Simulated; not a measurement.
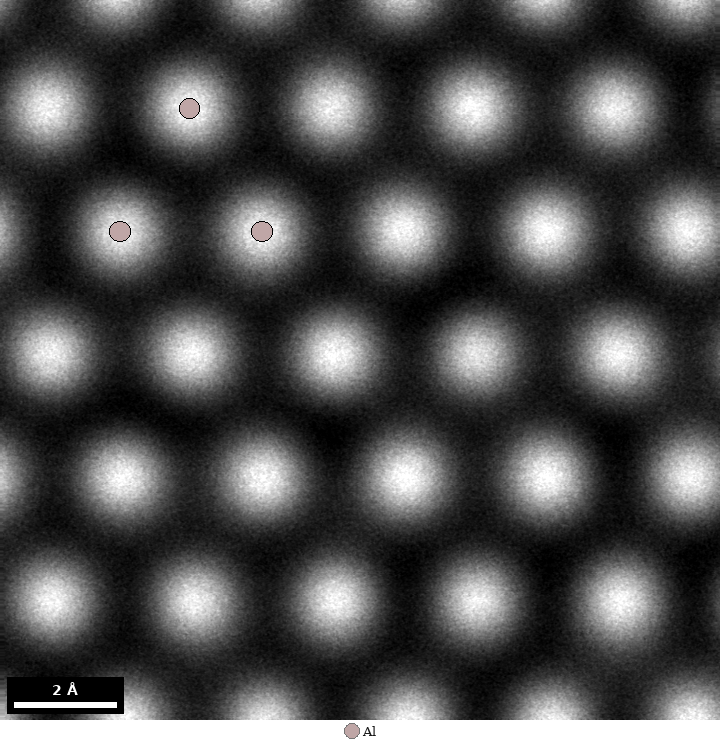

Z-contrast image of Al (P6/mmm, No. 191) along [001]. The image is simulated as a sum over atoms of Z^1.7, blurred by a 1.30 Å probe (no channelling). The probe carries 25 % of its weight in a tail 2.5 times as wide. Shot noise, a slight drift and the speckle of an amorphous layer were added. Structure used: the end point of a relaxation with DFT PBEsol, scalar-relativistic, plane waves, PAW; the starting structure was generated, so it need not be a known form of this composition.

Coloured dots in one corner mark the columns of the model.

Question: What can be read from this image?

Answer: The columns repeat on a hexagonal net with a repeat of 2.76 Å (plane group p6mm). All columns are alike (Al). The shortest distance between visible columns is 2.76 Å in projection. Along the beam the structure repeats every 2.78 Å (by the cell; the image doesn't show it).

Time and hardware: the PBEsol cell relaxation behind this needed 11 s of wall time on one thread (processor not recorded). The program was a development build.
